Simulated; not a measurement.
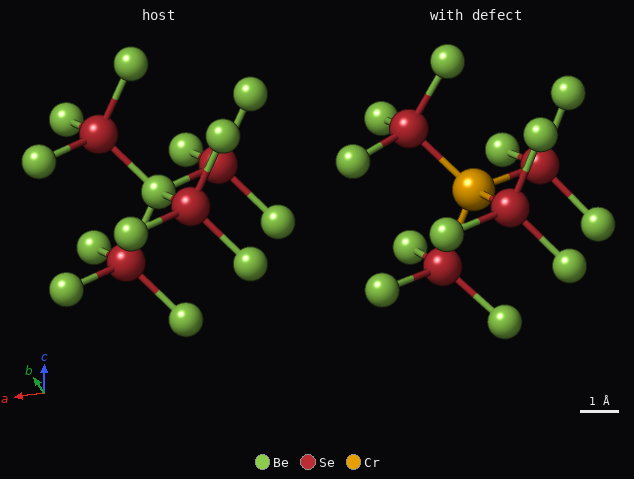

Left: perfect BeSe. Right: the same region with one point defect, after relaxing the atoms in a supercell of 64 sites. The picture is a ball-and-stick view of the atoms within 3.8 Å of one point, seen from a free direction.

All numbers below come from DFT, PBEsol, PAW, plane waves. (plane-wave cutoff 420 eV; k-point mesh 1 × 1 × 1; mesh shifted by (0.25, 0.25, 0.25); collinear spin) Fermi-Dirac smearing of 0.01 eV. A uniform background neutralises the charged cell. The axes drawn are those of the host's conventional cell.

Q: Which defect is it?

A: A beryllium atom is replaced by chromium.

The charge state of the cell is +1.

Q: What does the relaxation do around it?

A: In the host the Be atom has 4 Se at 2.22 Å; the Cr atom ends with 4 Se at 2.36 to 2.38 Å. Of the host's atoms, a selenium atom moves furthest from its site, by 0.24 Å. The Cr atom itself moves about 0.08 Å from where it was put, the exact value depending on how a shift of the host is counted. The cell's net moment is 3.00 μB.

Limits of the set-up: the cell is charged, on a uniform background, and energies carry no finite-size correction.

Run time: the PBEsol relaxation behind this (64 atoms in its input) took 7.3 s of wall time on one NVIDIA GB200 GPU, with 8 threads of Arm Neoverse V2. Launch command: `dft run in.yaml --threads 8 --pin off --max-ram 118750MiB --runs-dir r --events-out ev --progress --plain --backend cuda --devices 0, --max-vram 170GiB`. The machine was shared with other jobs. The program was a development build.
